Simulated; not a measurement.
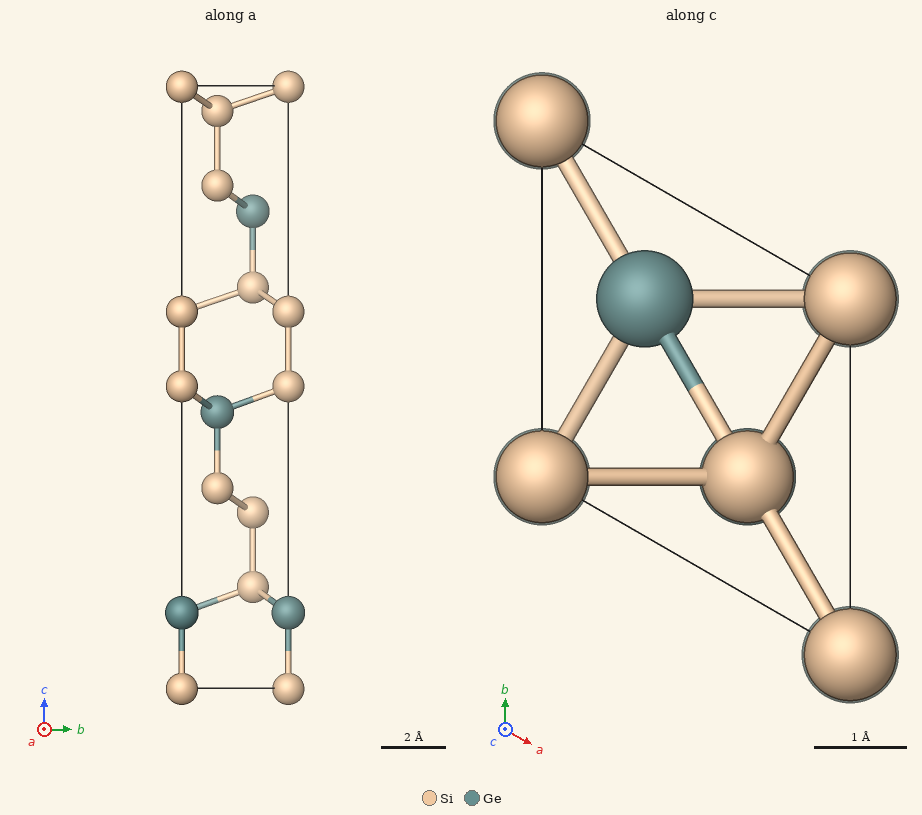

Structure drawing (ball-and-stick), viewed along the a axis and along the c axis. The wireframe shows the conventional unit cell.

Si3Ge, space group R3m (No. 160), a = 3.89 Å, b = 3.89 Å, c = 19.02 Å, α = 90.00°, β = 90.00°, γ = 120.00°.

Calculation details: difference of finished runs, DFT, PBE0, plane waves, PAW; plane waves to 420 eV.

Is the electronic structure metallic or gapped?

A semiconductor at this level, with a gap of 1.71 eV.

The cell started as a structure type filled with these elements by a generator (whether the compound takes this form wasn't checked). Earlier steps of the study may have refined or changed the cell and positions. The program was used for an electronic-structure calculation on it.
